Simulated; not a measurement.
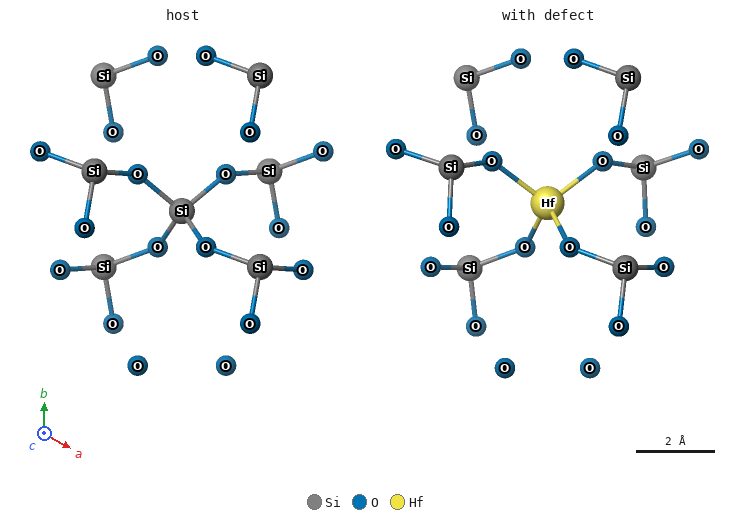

Left: perfect SiO$_{2}$. Right: the same region with one point defect, after relaxing the atoms in a supercell of 72 sites. Style: ball-and-stick. Shown: the atoms within 4.6 Å of one point, in a slice 5.0 Å thick across the line of sight, along the c axis.

Method: DFT, PBEsol, PAW, plane waves. (plane-wave cutoff 420 eV; k-point mesh 1 × 1 × 1; mesh shifted by (0.25, 0.25, 0.25); no spin polarisation) Fermi-Dirac smearing of 0.01 eV. The axes drawn are those of the host's conventional cell.

Q: What kind of defect was made?

A: A silicon atom is replaced by hafnium.

The charge state of the cell is 0.

Q: What does the relaxation do around it?

A: In the host the Si atom has 4 O at 1.62 Å; the Hf atom ends with 4 O at 1.92 to 1.93 Å. Of the host's atoms, an oxygen atom moves furthest from its site, by 0.44 Å. The Hf atom itself moves about 0.21 Å from where it was put, the exact value depending on how a shift of the host is counted.

Timing: the PBEsol relaxation behind this (72 atoms in its input) took 4.7 s on one NVIDIA GB200 GPU, with 8 threads of Arm Neoverse V2. The machine was shared, so the time is rough. The program was a development build.
